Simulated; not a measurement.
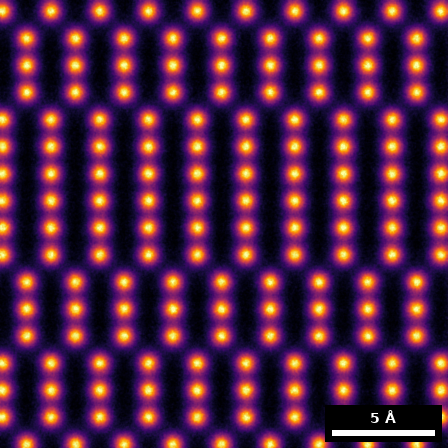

Integrated-DPC-like image of Ti (P6/mmm, No. 191) along [101]. Simulated as the projected potential of neutral atoms (B = 0.5 Å²) blurred by a 0.50 Å probe, the thin-sample limit of integrated differential phase contrast. Shot noise was added.

One planar defect was built into the perfect crystal by geometry alone, without relaxation. Host structure: the input geometry of a calculation; the starting structure was generated, so it need not be a known form of this composition.

Question: Where does the periodic pattern break, and how?

Answer: A planar fault (a stacking fault) runs horizontally about 9 Å below the top edge. The part above it is shifted along the boundary by 1/2 of the 2.39 Å repeat of the rows (1.2 Å to the right, the same as to the left); both parts keep the same orientation.

A run of the calculation behind this (3 atoms in its input) took 3 min on 2 threads of Intel Xeon Platinum 8259CL (Skylake/Cascade Lake), with a peak memory of 1.3 GiB. The host was shared, so the time is rough. The program was a development build.
